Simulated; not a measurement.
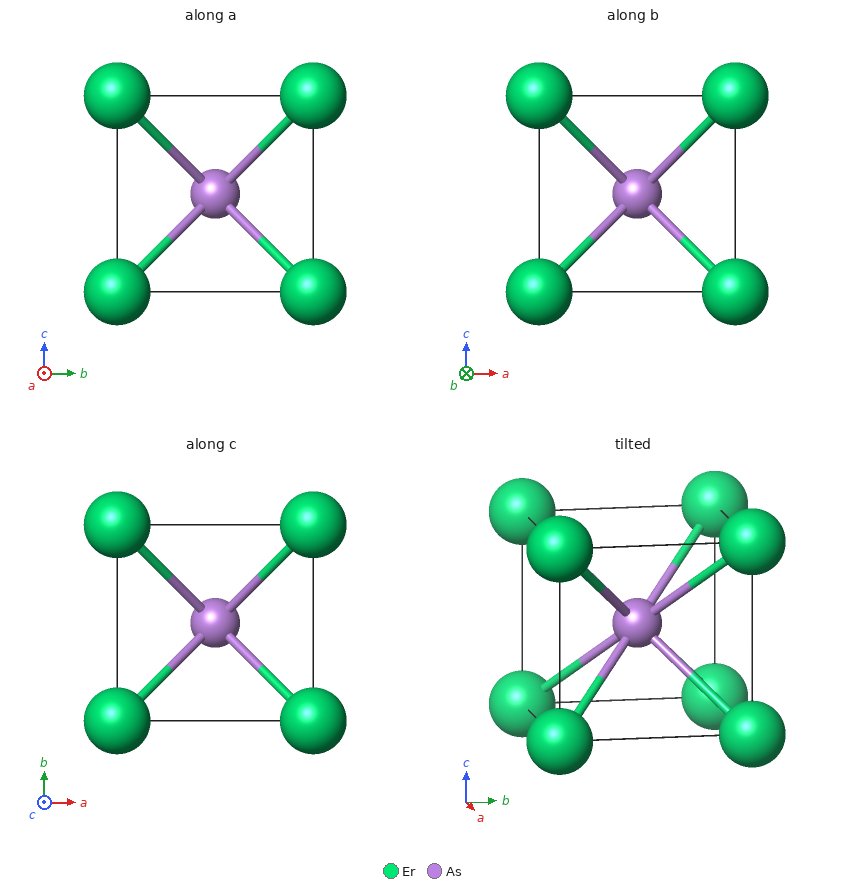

Shown here is a ball-and-stick view of the crystal, taken along the a axis, along the b axis, along the c axis and slightly off an axis. The conventional unit cell is outlined; an atom on or near a face, edge or corner is repeated at each equivalent position.

Lattice parameters: a = 3.550 Å, b = 3.550 Å, c = 3.550 Å, α = 90.00°, β = 90.00°, γ = 90.00°. Put a along x and b in the xy plane.

Q: Express the structure as a POSCAR file.

A:
```
Er As
1.0
     3.550    0.000    0.000
     0.000    3.550    0.000
     0.000    0.000    3.550
Er As
1 1
Direct
  0.0000 0.0000 0.0000
  0.5000 0.5000 0.5000
```

It goes back to a structure type filled with these elements by a generator (whether the compound takes this form wasn't checked). Earlier steps of the study, as a rule a relaxation of our own, may have changed the cell and positions, so they can lie some per cent off the listed ones. A calculation with the program used it as input.

Cost: the PBE+U single point behind this (4 atoms in its input) took 38 s (wall time) on 2 threads of Arm Neoverse V2, with a peak memory of 0.9 GiB. The host was shared, so the time is rough. The program was a development build.
